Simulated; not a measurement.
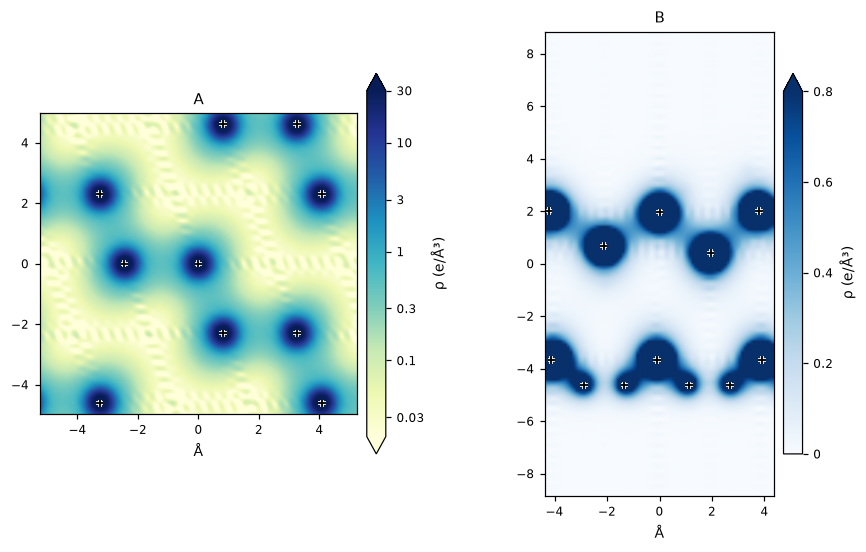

The valence charge density (pseudo) of 2 systems, each on a plane through atoms (crosses mark nuclei in the plane).

Computed with an electronic-structure code, DFT r2SCAN, scalar-relativistic, plane waves, PAW.

System 1: Ge$_{12}$H$_{5}$ (slab), the (100) plane of the calculation cell, a cut from vacuum to vacuum. Relaxed with some atoms or directions held in place (force components of up to 0.7 eV/Å remain).

System 2: Ge, the (010) plane of the calculation cell. Space group Fd-3m; a generated structure, not necessarily the stable one.

### Which map belongs to which system?

Panel A is system 2, Ge: the plane holds Ge. Ge–Ge (2.45 Å): ρ at the midpoint is about 0.52 e/Å³. Panel B is system 1, Ge$_{12}$H$_{5}$: the plane holds Ge and H. Ge–H (1.56 Å): the density is about 1 e/Å³ at the midpoint.

Time and hardware: of two timed runs behind this, the shorter took 17 s of wall time and the longer 5.9 min, on 6 to 12 threads of Intel Xeon 6975P-C (Granite Rapids) or Intel Xeon Platinum 8259CL (Skylake/Cascade Lake). Shared hosts; development build.
